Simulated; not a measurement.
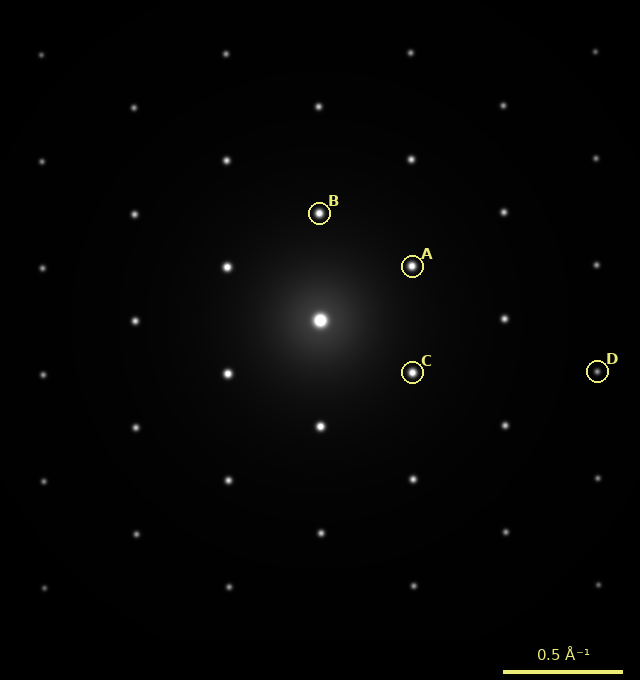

The pattern is a kinematic simulation for 200 kV electrons (no multiple scattering; isotropic B = 0.5 Å²). The zone axis points towards the electron source and the pattern is seen from the source side.

TmTe, space group Fm-3m (No. 225), a = 6.288 Å. Structure: the input geometry of an electronic-structure calculation (not necessarily at equilibrium).

```csv
atom,site,symmetry,x,y,z
Tm,4b,m-3m,0.5000,0.0000,0.0000
Te,4a,m-3m,0.0000,0.0000,0.0000
```

Spot A is indexed -2 2 0 and spot B -2 0 2.

**Index the other marked spots.**

C = A − B = 0 2 -2 (d = 2.223 Å). D = 3A − 2B = -2 6 -4 (d = 0.840 Å).

**Give [uvw].**

The cross product of A and B is parallel to [111]; every spot obeys hu + kv + lw = 0.

Timing: the calculation behind this (2 atoms in its input, 3 SCF iterations) took 29 s on 2 threads (processor not recorded). The program was a development build.
